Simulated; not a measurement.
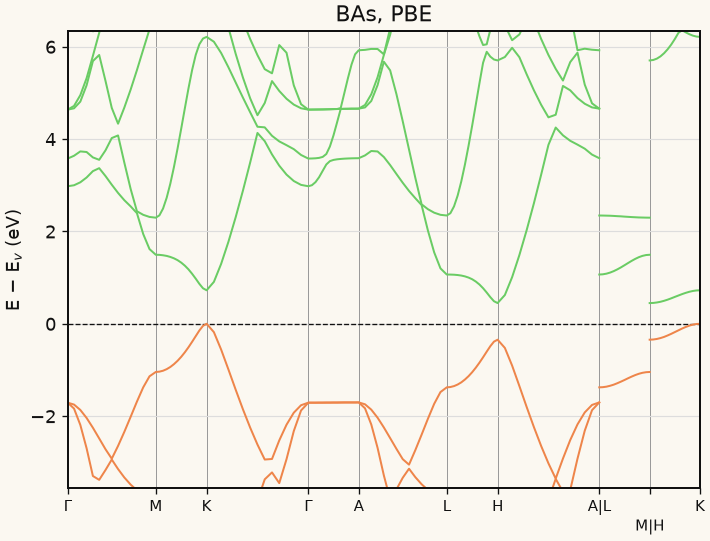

Describe the figure.

Band structure of BAs, space group P-6m2, 2 atoms in the cell. Method: DFT PBE, scalar-relativistic, plane waves, PAW, no spin polarisation, 12×12×8 k mesh, 420 eV cutoff. Energies are counted from the top of the valence band.

A semiconductor. The gap along this path is 0.45 eV and indirect, from the valence-band top at K to the conduction-band bottom at H; the smallest direct gap is 0.72 eV, at K. The top valence level at K is a single band, not degenerate (spin aside). The top valence band spans 3.4 eV and the lowest conduction band 3.8 eV. The direct gaps are 0.79 eV at H, 2.54 eV at M and 0.72 eV at K.

The structure is an invented one, so it need not be a known or stable phase.

Time and hardware: the PBE single point behind this (2 atoms in its input) took 48 s (wall time) on one thread of Arm Neoverse V1, with a peak memory of 0.37 GiB. The host was shared, so the time is rough. The program was a development build.
